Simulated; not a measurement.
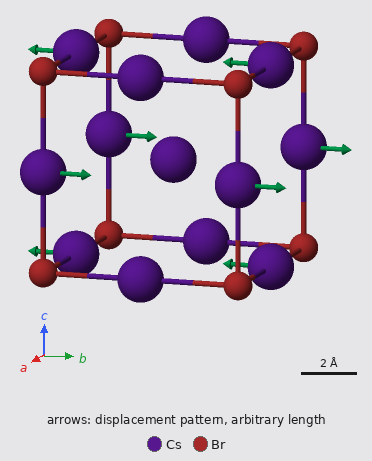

One vibrational mode of crystalline Cs4Br (a generated structure) at the zone centre. Displacements are drawn as green arrows; their common scale and sign are arbitrary. A ball-and-stick model of the cell of the calculation, seen slightly off an axis.

Computed with an electronic-structure code, DFT PBE, scalar-relativistic, plane waves, PAW. Set-up: plane-wave cutoff 420 eV; k-point mesh 6 × 6 × 6; occupations fermi dirac; smearing width 0.15 eV; no spin polarisation.

The frequencies depend somewhat on the k-mesh and the smearing.

Q: Give the symmetry, activity and frequency of this mode.

A: This is the T₂u mode (triply degenerate; one member of the set is drawn) at 27 cm⁻¹, optical level 2 of 4, counted from below, silent by symmetry (neither infrared- nor Raman-active). The Cs (1b) and Br atoms stay at rest; atoms of one kind move against one another, with no net shift of their sublattice; the Br–Cs bond lengths don't change to first order, so for these it is a bending, tilting or sliding motion.

The PBE phonon run behind this took 7.9 min on one thread of Intel Xeon 6975P-C (Granite Rapids), with a peak memory of 2.8 GiB. The command was `dft run input.yaml --threads 1 --pin off --max-ram 3072MiB --backend cpu --events-out ev --progress --plain --runs-dir out`. The host was shared, so the time is rough. The program was a development build.
